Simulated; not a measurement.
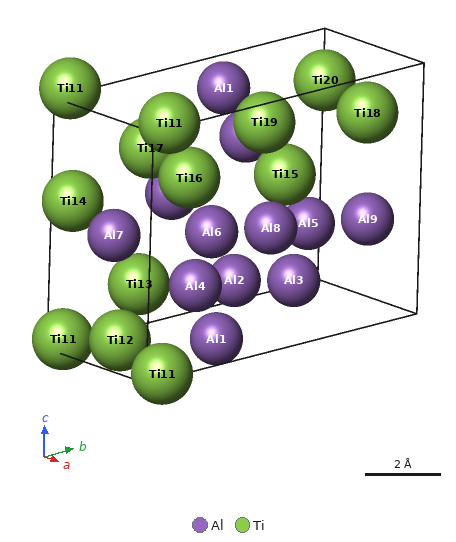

**Figure 1.** The starting structure (spheres-only view of the cell of the calculation, seen slightly off an axis; atoms are numbered from 1 in the order of the input). An atom can appear more than once, as a periodic image.

Run report: TiAl, geometry relaxation (part 1 of 2)

TiAl (P1, 20 atoms in the cell), computed with DFT PBE, scalar-relativistic, plane waves, PAW, no spin polarisation.

The structure was built on a prototype by a generator; it need not be a known phase. It belongs to a series of runs on one base structure; here: elements placed on the bcc lattice with like neighbours, relaxed further on a centred mesh. Figures and captions count atoms from 1; the log counts them from 0 in places.

## Output
```
Engine: dft, x86_64-unknown-linux-gnu
Pseudopotentials: kind: paw
Pseudopotential: Al, paw, valence charge 3, recommended cutoff 420 eV (normal), Al.paw
Pseudopotential: Ti, paw, valence charge 12, recommended cutoff 420 eV (normal), Ti.paw
Functional definition: PBE
  parameter kappa = 0.804
  parameter beta = 0.06672455060314922
  exchange = pbe_x(kappa = kappa, mu = beta*pi^2/3)
  correlation = pbe_c(beta = beta)
Crystal: 20 atoms, lattice volume = 330.090 Å³
Basis set: ecut = 420 eV, 6455 PW (Γ), exchange–correlation on 96×108×96 points (8 copies of the dense FFT grid, shifted against one another)
Bands: 95, of which v1, the nominal top of the filled ones, is band 75 counted from 1 (74 counted from 0)
Symmetry: 1 space group operations
k-points: 14 of 27 (time reversal used)
Non-local potential: Al, projectors of the file, l = 0: 2, l = 1: 2, l = 2: 1
Non-local potential: Ti, projectors of the file, l = 0: 3, l = 1: 2, l = 2: 3, l = 3: 1
PAW form: soft (Blöchl's): semilocal exchange-correlation on the pseudo side does not see the compensation charge
PAW one-centre angular grid: Al, 110 points (default); XC on 64 Gauss nodes
PAW one-centre angular grid: Ti, 590 points (default); XC on 64 Gauss nodes
Initial density: superposition of atomic densities (neutral atoms: chi_scale 0, normalization atom), corrected by the library's trained network
Initial wavefunctions: pseudopotential atomic-orbital guess
Functional: x = pbe(κ = 0.804, μ = 0.2195149727645171), c = pbe(β = 0.06672455060314922)
SCF iter   1: F=—  HF=-30377.081461 eV  |F-HF|=—  |Δ(HF+E_count)|=         —  Δρ=7.13e-3  dr2=3.53e-1  ethr=1.77e-3  ⟨swp⟩=6.2  Hψ=5736  notcnv=0
preconditioner: auto → Kerker (q_TF=auto, 2.392 Å⁻¹)  [metal: Δε(μ)=0.046 eV  Ē_g=3.828 eV  σ=0.100 eV  W_gap=0.25  n_scr=80 (ndim 8)  ℏωp=17.1 eV  f_vac=0.000  D(μ)=13.73/eV (n_scr^D=108)]
SCF iter   2: F=—  HF=-30377.063379 eV  |F-HF|=—  |Δ(HF+E_count)|=   1.81e-2  Δρ=3.65e-3  dr2=8.76e-2  ethr=2.35e-4  ⟨swp⟩=1.0  Hψ=1540  notcnv=0
SCF iter   3: F=—  HF=-30377.053984 eV  |F-HF|=—  |Δ(HF+E_count)|=   9.40e-3  Δρ=1.08e-3  dr2=4.80e-3  ethr=5.84e-5  ⟨swp⟩=2.0  Hψ=1443  notcnv=0
SCF iter   4: F=—  HF=-30377.053165 eV  |F-HF|=—  |Δ(HF+E_count)|=   8.19e-4  Δρ=2.98e-4  dr2=4.00e-4  ethr=3.20e-6  ⟨swp⟩=2.6  Hψ=2253  notcnv=0
SCF iter   5: F=—  HF=-30377.053091 eV  |F-HF|=—  |Δ(HF+E_count)|=   7.35e-5  Δρ=6.83e-5  dr2=2.50e-5  ethr=2.67e-7  ⟨swp⟩=2.0  Hψ=1625  notcnv=0
SCF iter   6: F=—  HF=-30377.053056 eV  |F-HF|=—  |Δ(HF+E_count)|=   3.53e-5  Δρ=2.02e-5  dr2=1.79e-6  ethr=1.66e-8  ⟨swp⟩=2.0  Hψ=1769  notcnv=0
SCF iter   7: F=-30377.053056 eV  HF=-30377.053056 eV  |F-HF|=3.52e-8  |Δ(HF+E_count)|=   2.35e-7  Δρ=4.18e-6  dr2=6.79e-8  ethr=6.67e-11  ⟨swp⟩=9.6  Hψ=5828  notcnv=0
SCF 1 converged in 7 iterations: F = -30377.053056 eV  dr2 = 6.79e-8
  greatest PAW one-centre occupation: 0.999 electrons in one spin orbital (limit 2), on the Ti atom at site 10 (counted from 0), in its partial waves of l = 0
relax step   1: F+E_penalty+E_count = -30377.05305585 eV  Δ(F+E_penalty+E_count) = +0.000e0 eV  max|allowed force component| = 1.401e-1 eV/Å  Δτ_max = 0.0000 Å  P = +0.109 GPa  Ω = 330.090 Å³  (7 SCF iters, dr2 threshold 1.00e-7 eV, accepted)
Crystal: 20 atoms, lattice volume = 330.585 Å³
Basis set: ecut = 420 eV, 6463 PW (Γ), exchange–correlation on 96×108×96 points (8 copies of the dense FFT grid, shifted against one another)
Initial density: handed on by an earlier stage of this run
Initial wavefunctions: those handed on with the density
iter 1 solved again at ethr=4.98e-5 eV; its pass at ethr=3.10e-3 eV (dr2=7.46e-2 eV) is discarded
SCF iter   1: F=—  HF=-30377.065498 eV  |F-HF|=—  |Δ(HF+E_count)|=         —  Δρ=2.87e-3  dr2=7.71e-2  ethr=4.98e-5  ⟨swp⟩=1.1  Hψ=5131  notcnv=0
preconditioner: auto → Kerker (q_TF=auto, 2.392 Å⁻¹)  [metal: Δε(μ)=0.044 eV  Ē_g=3.828 eV  σ=0.100 eV  W_gap=0.24  n_scr=80 (ndim 8)  ℏωp=17.1 eV  f_vac=0.000  D(μ)=14.27/eV (n_scr^D=110)]
SCF iter   2: F=—  HF=-30377.060246 eV  |F-HF|=—  |Δ(HF+E_count)|=   5.25e-3  Δρ=1.36e-3  dr2=1.79e-2  ethr=4.98e-5  ⟨swp⟩=1.0  Hψ=1330  notcnv=0
SCF iter   3: F=—  HF=-30377.058158 eV  |F-HF|=—  |Δ(HF+E_count)|=   2.09e-3  Δρ=2.35e-4  dr2=3.80e-4  ethr=1.19e-5  ⟨swp⟩=2.3  Hψ=1552  notcnv=0
SCF iter   4: F=—  HF=-30377.058139 eV  |F-HF|=—  |Δ(HF+E_count)|=   1.89e-5  Δρ=4.31e-5  dr2=5.87e-6  ethr=2.53e-7  ⟨swp⟩=2.0  Hψ=1803  notcnv=0
iter 5 did not close the SCF: its close was put off for the readings that it lacked (scf_convergence_deferred on its scf_iter line)
SCF iter   5: F=-30377.058138 eV  HF=-30377.058138 eV  |F-HF|=2.36e-7  |Δ(HF+E_count)|=   9.58e-7  Δρ=1.20e-5  dr2=5.07e-7  ethr=3.91e-9  ⟨swp⟩=2.3  Hψ=2232  notcnv=0
SCF iter   6: F=-30377.058138 eV  HF=-30377.058138 eV  |F-HF|=2.74e-8  |Δ(HF+E_count)|=   7.38e-8  Δρ=3.19e-6  dr2=3.98e-8  ethr=3.38e-10  ⟨swp⟩=5.6  Hψ=5541  notcnv=0
SCF 2 converged in 6 iterations: F = -30377.058138 eV  dr2 = 3.98e-8
relax step   2: F+E_penalty+E_count = -30377.05813800 eV  Δ(F+E_penalty+E_count) = -5.082e-3 eV  max|allowed force component| = 1.468e-1 eV/Å  Δτ_max = 0.0388 Å  P = -0.020 GPa  Ω = 330.585 Å³  energy of the carried Pulay correction = -1.285e-4 eV  (6 SCF iters, dr2 threshold 1.23e-6 eV, accepted)
Crystal: 20 atoms, lattice volume = 330.497 Å³
Basis set: ecut = 420 eV, 6457 PW (Γ), exchange–correlation on 96×108×96 points (8 copies of the dense FFT grid, shifted against one another)
iter 1 solved again at ethr=5.81e-6 eV; its pass at ethr=3.10e-3 eV (dr2=8.72e-3 eV) is discarded
SCF iter   1: F=—  HF=-30377.063751 eV  |F-HF|=—  |Δ(HF+E_count)|=         —  Δρ=1.02e-3  dr2=8.92e-3  ethr=5.81e-6  ⟨swp⟩=2.0  Hψ=4849  notcnv=0
preconditioner: auto → Kerker (q_TF=auto, 2.392 Å⁻¹)  [metal: Δε(μ)=0.041 eV  Ē_g=3.831 eV  σ=0.100 eV  W_gap=0.22  n_scr=80 (ndim 8)  ℏωp=17.1 eV  f_vac=0.000  D(μ)=14.19/eV (n_scr^D=110)]
SCF iter   2: F=—  HF=-30377.063077 eV  |F-HF|=—  |Δ(HF+E_count)|=   6.74e-4  Δρ=4.98e-4  dr2=2.33e-3  ethr=5.81e-6  ⟨swp⟩=1.0  Hψ=1330  notcnv=0
SCF iter   3: F=—  HF=-30377.062772 eV  |F-HF|=—  |Δ(HF+E_count)|=   3.05e-4  Δρ=8.08e-5  dr2=5.27e-5  ethr=1.55e-6  ⟨swp⟩=2.3  Hψ=1652  notcnv=0
SCF iter   4: F=—  HF=-30377.062749 eV  |F-HF|=—  |Δ(HF+E_count)|=   2.30e-5  Δρ=1.62e-5  dr2=1.10e-6  ethr=3.51e-8  ⟨swp⟩=2.0  Hψ=1802  notcnv=0
iter 5 did not close the SCF: its close was put off for the readings that it lacked (scf_convergence_deferred on its scf_iter line)
SCF iter   5: F=-30377.062749 eV  HF=-30377.062749 eV  |F-HF|=3.54e-8  |Δ(HF+E_count)|=   1.98e-7  Δρ=4.42e-6  dr2=7.34e-8  ethr=7.36e-10  ⟨swp⟩=2.1  Hψ=2180  notcnv=0
SCF iter   6: F=-30377.062749 eV  HF=-30377.062749 eV  |F-HF|=1.71e-9  |Δ(HF+E_count)|=   1.12e-8  Δρ=9.80e-7  dr2=3.32e-9  ethr=4.89e-11  ⟨swp⟩=3.6  Hψ=4429  notcnv=0
SCF 3 converged in 6 iterations: F = -30377.062749 eV  dr2 = 3.32e-9
relax step   3: F+E_penalty+E_count = -30377.06274919 eV  Δ(F+E_penalty+E_count) = -4.611e-3 eV  max|allowed force component| = 1.314e-2 eV/Å  Δτ_max = 0.0166 Å  P = -0.017 GPa  Ω = 330.497 Å³  energy of the carried Pulay correction = -1.058e-4 eV  (6 SCF iters, dr2 threshold 1.35e-6 eV, accepted)
Initial wavefunctions: pseudopotential atomic-orbital guess (no wavefunctions were taken with the density)
iter 1 solved again at ethr=5.03e-6 eV; its pass at ethr=3.10e-3 eV (dr2=7.54e-3 eV) is discarded
SCF iter   1: F=—  HF=-30377.062835 eV  |F-HF|=—  |Δ(HF+E_count)|=         —  Δρ=5.14e-5  dr2=2.24e-7  ethr=5.03e-6  ⟨swp⟩=2.7  Hψ=7484  notcnv=0
eigensolver tolerance schedule: the retry pair's looser diagonalisation over-reported the residual by 33626.89 of it (diagonalisation noise at an unbounded share of the residual, at the tolerance the schedule requests for it); recorded, not acted on — ethr = c·dr2/N_el stays at c = 1.0e-1
preconditioner: auto → Kerker (q_TF=auto, 2.392 Å⁻¹)  [metal: Δε(μ)=0.042 eV  Ē_g=3.830 eV  σ=0.100 eV  W_gap=0.23  n_scr=80 (ndim 8)  ℏωp=17.1 eV  f_vac=0.000  D(μ)=14.21/eV (n_scr^D=110)]
SCF iter   2: F=—  HF=-30377.062864 eV  |F-HF|=—  |Δ(HF+E_count)|=   2.93e-5  Δρ=2.60e-5  dr2=6.09e-8  ethr=1.49e-10  ⟨swp⟩=3.4  Hψ=2837  notcnv=0
SCF iter   3: F=—  HF=-30377.062868 eV  |F-HF|=—  |Δ(HF+E_count)|=   4.14e-6  Δρ=9.43e-6  dr2=8.02e-9  ethr=4.06e-11  ⟨swp⟩=1.9  Hψ=1611  notcnv=0
iter 4 did not close the SCF: its close was put off for the readings that it lacked (scf_convergence_deferred on its scf_iter line)
SCF iter   4: F=-30377.062869 eV  HF=-30377.062869 eV  |F-HF|=3.42e-10  |Δ(HF+E_count)|=   6.29e-7  Δρ=2.96e-7  dr2=1.14e-10  ethr=5.35e-12  ⟨swp⟩=1.0  Hψ=1330  notcnv=0
iter 5 did not close the SCF: its close was put off for the readings that it lacked (scf_convergence_deferred on its scf_iter line)
SCF iter   5: F=-30377.062869 eV  HF=-30377.062869 eV  |F-HF|=0.00e0  |Δ(HF+E_count)|=  3.93e-10  Δρ=5.70e-8  dr2=1.32e-11  ethr=1.00e-12  ⟨swp⟩=1.0  Hψ=1330  notcnv=0
iter 6 did not close the SCF: its close was put off for the readings that it lacked (scf_convergence_deferred on its scf_iter line)
SCF iter   6: F=-30377.062869 eV  HF=-30377.062869 eV  |F-HF|=3.64e-12  |Δ(HF+E_count)|=  3.64e-12  Δρ=1.93e-8  dr2=1.13e-12  ethr=1.00e-12  ⟨swp⟩=1.0  Hψ=1330  notcnv=0
iter 7 did not close the SCF: its close was put off for the readings that it lacked (scf_convergence_deferred on its scf_iter line)
SCF iter   7: F=-30377.062869 eV  HF=-30377.062869 eV  |F-HF|=0.00e0  |Δ(HF+E_count)|=  3.64e-12  Δρ=7.52e-9  dr2=1.00e-13  ethr=1.00e-12  ⟨swp⟩=1.0  Hψ=1330  notcnv=0
SCF iter   8: F=-30377.062869 eV  HF=-30377.062869 eV  |F-HF|=0.00e0  |Δ(HF+E_count)|=    0.00e0  Δρ=2.52e-9  dr2=1.19e-14  ethr=1.00e-12  ⟨swp⟩=3.1  Hψ=3188  notcnv=0
SCF 4 converged in 8 iterations: F = -30377.062869 eV  dr2 = 1.19e-14
relax step   4: F+E_penalty+E_count = -30377.06286859 eV  Δ(F+E_penalty+E_count) = -1.194e-4 eV  max|allowed force component| = 1.312e-2 eV/Å  Δτ_max = 0.0000 Å  P = -0.016 GPa  Ω = 330.497 Å³  stress off target by 5.82e-2 GPa  SCF on the basis re-selected at this cell (its energy is not comparable with the rows above)  (8 SCF iters)
```

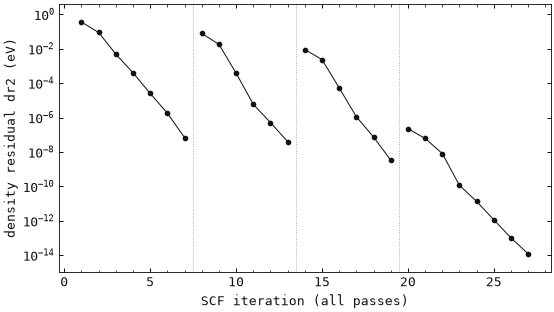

**Figure 2.** Convergence of the self-consistent field: density residual dr2 against the SCF iteration. The dotted lines part the SCF passes of the relaxation: geometry steps, rejected trials and re-solves on a re-selected basis. The passes take 7, 6, 6 and 8 iterations.

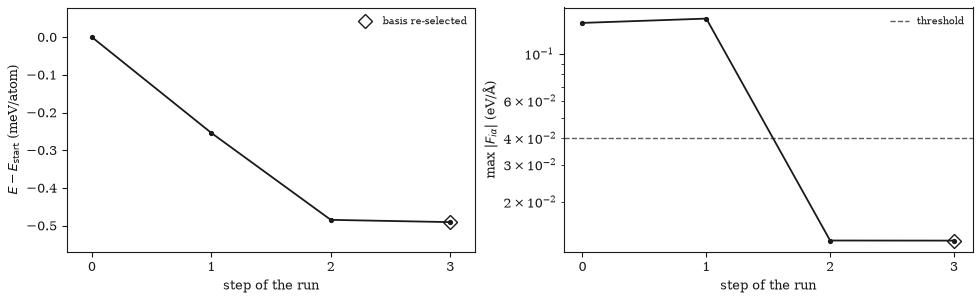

**Figure 3.** Progress of the relaxation, step by step (the first geometry is step 0 here and step 1 in the log).

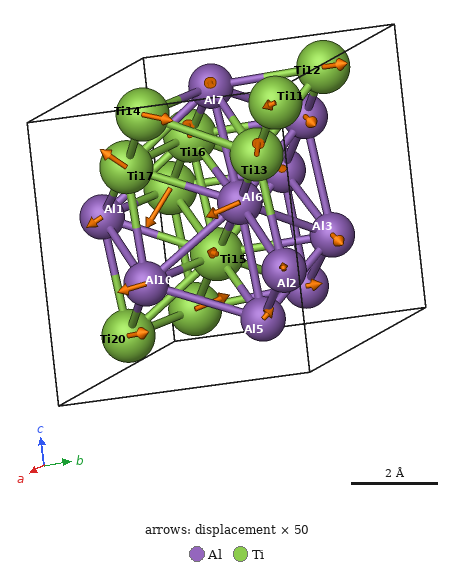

**Figure 4.** The starting structure with the displacements as orange arrows, magnified 50 times (ball-and-stick view of the cell of the calculation, set on other vectors, seen slightly off an axis). After 2 geometry steps the energy has fallen by 0.5 meV per atom. Largest force component: 0.14 eV/Å at the start, 0.013 eV/Å at the end. The pressure goes from 0.11 to −0.02 GPa. The atom that moves furthest relative to the cell is Ti19 (0.023 Å). By element the largest moves are Ti 0.023 Å, Al 0.018 Å. The volume changes by +0.1 %, with a 6.777 → 6.765 Å (−0.2 %), b stays at 6.882 Å, c 7.529 → 7.549 Å (+0.3 %). Among the contacts that change: Al10–Ti18 2.864 → 2.837 Å, Ti11–Ti14 3.021 → 3.045 Å, Ti11–Ti19 2.837 → 2.859 Å, Ti13–Ti19 2.987 → 3.008 Å. The space group stays P1 (No. 1). A last SCF at the same geometry on a re-selected plane-wave basis shifts the energy by next to nothing (0.0 meV per atom). (Atoms are counted from 1 in the order of the input.)

```
basis re-selected at this cell: Δ(F+E_penalty+E_count) = -1.194e-4 eV, ΔP = +0.000 GPa vs the last step (what re-selecting the basis moved, of the pressure what is left beyond the Pulay correction that the steps carried, after the strain that the cell walked since its last selection, with what the two solves' SCF thresholds leave and, on support functions, any second-order correction that the steps lacked; it is no measure of the basis error at this ecutwfc). This SCF's stress stands 5.82e-2 GPa from its target on what of the cell is left free (relax.cell.stress_tol is 3.00e-1 GPa) and its largest allowed force component is 1.31e-2 eV/Å (relax.f_tol is 4.00e-2 eV/Å): within both
SCF converged after 8 iterations
Free energy (F): -30377.062869 eV
Harris-Foulkes:  -30377.062869 eV  (|F-HF|=0.00e0)
Internal energy: -30376.991827 eV  (E = F + TS)
E sigma→0 (E₀):  -30377.027348 eV
Entropy (-TS):   -0.071042 eV (-3.552 meV/atom)
Fermi energy:    10.808895 eV
--- Per-component energies (eV) ---
  E_band       = -1676.651376
  E_kinetic    = 2957.671542
  E_local      = -12275.580028  (includes V_loc(G=0)·N_el)
  E_nonlocal   = 186.854483
  E_hartree    = 5358.116430
  E_xc         = -1375.298980
  E_vxc        = -1513.336340  (∫ρ·V_xc dr)
  E_paw        = -15152.127880  (= ΣΔE_a)
  E_vpaw       = -1748.495098  (= ΣTr[D̂ρ^β])
  E_aug_tail   = 0.001204  (compensation charges beyond the density's cutoff)
  E_ewald      = -10076.628599
  E_smearing   = -0.071042  (= −TS)
  E_closure    = -0.000000  (closes the sum)
  Σ components = -30377.062869   (vs F -30377.062869, Δ=0.00e0)
--- Forces (eV/Å), atoms counted from 1 ---
  atom   1  Al     0.00425600    -0.00085750    -0.00092793
  atom   2  Al    -0.00015336     0.00029838    -0.00140799
  atom   3  Al     0.00134836    -0.00015122     0.00722281
  atom   4  Al     0.00974455    -0.00768726     0.00842703
  atom   5  Al     0.00118940    -0.00198085    -0.00343585
  atom   6  Al     0.00325157     0.00350513     0.00882492
  atom   7  Al    -0.00748792     0.00310847    -0.00566665
  atom   8  Al     0.00284376    -0.00067812     0.00085772
  atom   9  Al    -0.00084054    -0.00105745    -0.00470872
  atom  10  Al     0.00114362     0.00048344    -0.00052856
  atom  11  Ti    -0.00542188     0.00379149    -0.00169618
  atom  12  Ti     0.00188448    -0.00320798     0.00143566
  atom  13  Ti    -0.00319915     0.00489221     0.00218254
  atom  14  Ti     0.00166586    -0.00622191    -0.00683370
  atom  15  Ti     0.00073127    -0.00033174    -0.00746491
  atom  16  Ti    -0.00439674    -0.00355707     0.01080659
  atom  17  Ti    -0.00545128    -0.00678092     0.00123324
  atom  18  Ti    -0.00038229     0.01312379    -0.00005231
  atom  19  Ti    -0.00640109     0.00335101    -0.01014023
  atom  20  Ti     0.00567479    -0.00004178     0.00187307
  max |Σ_I F_I| component: 5.95e-7 eV/Å
--- Stress (GPa, compression-positive) ---
       -0.033353       0.023285      -0.011103
        0.023285      -0.035533      -0.002795
       -0.011103      -0.002795       0.020032
  P = ⅓ Tr σ = -0.0163 GPa (-0.163 kbar)
--- Band table (eV; the first three rows and the last of 14) ---
  k-point 0: bands = ["-45.9072", "-45.8634", "-45.8140", "-45.7961", "-45.7840", "-45.7736", "-45.7613", "-45.7420", "-45.6911", "-45.6440", "-22.3466", "-22.3415", "-22.3135", "-22.2916", "-22.2748", "-22.2420", "-22.2021", "-22.1752", "-22.1562", "-22.1382", "-22.1295", "-22.1114", "-22.1058", "-22.0858", "-22.0597", "-22.0476", "-22.0422", "-22.0212", "-22.0083", "-22.0001", "-21.9726", "-21.9409", "-21.9326", "-21.9192", "-21.9080", "-21.8932", "-21.8619", "-21.8369", "-21.7844", "-21.7072", "1.4163", "4.0098", "4.1493", "4.5168", "4.7040", "5.0608", "5.6603", "5.9214", "6.2404", "6.7898", "7.2519", "7.5855", "7.6916", "7.9487", "8.0404", "8.4033", "8.5987", "8.6366", "8.7737", "8.9558", "9.1123", "9.3019", "9.5257", "9.6057", "9.7455", "9.8011", "9.8920", "10.0259", "10.1168", "10.3183", "10.4400", "10.4736", "10.4992", "10.7700", "10.8954", "10.9581", "11.1328", "11.2322", "11.3208", "11.4164", "11.5215", "11.6247", "11.6455", "11.7852", "11.8748", "11.9466", "12.0148", "12.0655", "12.1602", "12.3022", "12.3855", "12.5456", "12.6021", "12.6878", "12.7446"]
```

Time and hardware: the PBE cell relaxation behind this (20 atoms in its input) took 45 s of wall time on 4 threads of AMD EPYC 7R43 (Zen 3), with a peak memory of 1.1 GiB. The command was `dft run input.yaml --threads 4 --pin off --max-ram 9216MiB --backend cpu --events-out ev --progress --plain --runs-dir out`. The host was shared, so the time is rough. The program was a development build.
